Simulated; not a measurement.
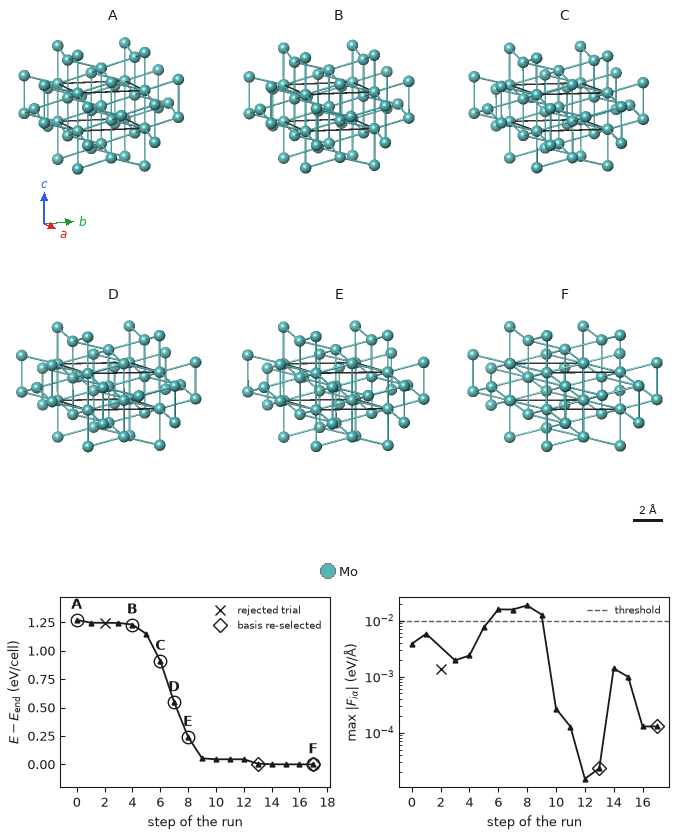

Frames of a relaxation of a crystal of Mo (a generated structure, set up in I4_1/amd), marked on the history of the run. Style: ball-and-stick. Shown: the conventional cell (2 times the calculation's cell), slightly off an axis. Lengths and directions refer to the drawn axes.

Phase: beta-Sn type.

Theory: DFT, PBEsol, plane waves (420 eV) with PAW, scalar-relativistic.

The input:
```yaml
crystal:
  lattice:
    - [-2.4655682571, 2.4655682571, 1.3462002684]
    - [2.4655682571, -2.4655682571, 1.3462002684]
    - [2.4655682571, 2.4655682571, -1.3462002684]
  atoms:
    - { symbol: Mo, position: [0.0, 0.0, 0.0] }
    - { symbol: Mo, position: [0.75, 0.25, 0.5] }
hamiltonian:
  xc: pbesol
  pseudopotentials:
    kind: paw
    paw:
      Mo: "pseudopotentials/Mo.paw"
basis:
  ecutwfc: 420
  fft_grid_basis: typed
kpoints:
  mp_grid: { grid: [13, 13, 9], shift: [0, 0, 0] }
magnetization:
  spin_polarized: false
scf:
  occupations: { method: fermi_dirac, width: 0.1 }
relax:
  max_steps: 60
  f_tol: 0.01
  cell: {}
```

Question: What happens along the run?

Answer: No atom moves by more than 0.005 Å relative to the cell. The volume changes by −4.8 %, with a = b 4.931 → 5.176 Å (+5.0 %), c 2.692 → 2.625 Å (−2.5 %), γ 90.0° → 62.4°. Some distances before and after: Mo1–Mo1 3.738 → 2.987 Å, Mo1–Mo2 2.556 → 2.670 Å, Mo1–Mo1 (another image) 2.692 → 2.625 Å. Bond angles that change, for instance: Mo2–Mo1–Mo2 94.0° → 68.0°, Mo2–Mo1–Mo2 94.0° → 119.7°, Mo2–Mo1–Mo2 149.5° → 151.5°. The space group (tolerance 0.01 Å) goes from I4_1/amd (No. 141) to Fddd (No. 70). The energy falls by 1.272 eV per cell of the calculation in 14 accepted moves (17 points after the start). Largest force component: 0.0038 eV/Å at the start, 0.00013 eV/Å at the end. Pressure: −0.28 GPa at the start and 0.01 GPa at the end. The line search rejected the trial step at point 2 of the run, counted from 0. At 2 points the geometry stayed and the basis and grid were re-selected for the new cell (energy shift of 37.9 meV per cell of the calculation at most each time). The program noted that a PAW file was made for another functional than the run's. Energy changes below include the shifts from bases selected anew. From step 0 to 4: volume +0.9 %, energy −41.4 meV per cell of the calculation. From step 4 to 6: volume +0.5 %, energy −0.320 eV per cell of the calculation. From step 6 to 7: volume −1.4 %, energy −0.364 eV per cell of the calculation. From step 7 to 8: volume −3.2 %, energy −0.306 eV per cell of the calculation. From step 8 to 17: volume −1.7 %, energy −0.241 eV per cell of the calculation.

The PBEsol relaxation behind this (2 atoms in its input) took 1.9 min of wall time on 2 threads of Intel Xeon Platinum 8259CL (Skylake/Cascade Lake). The host was shared with other jobs. The program was a development build.
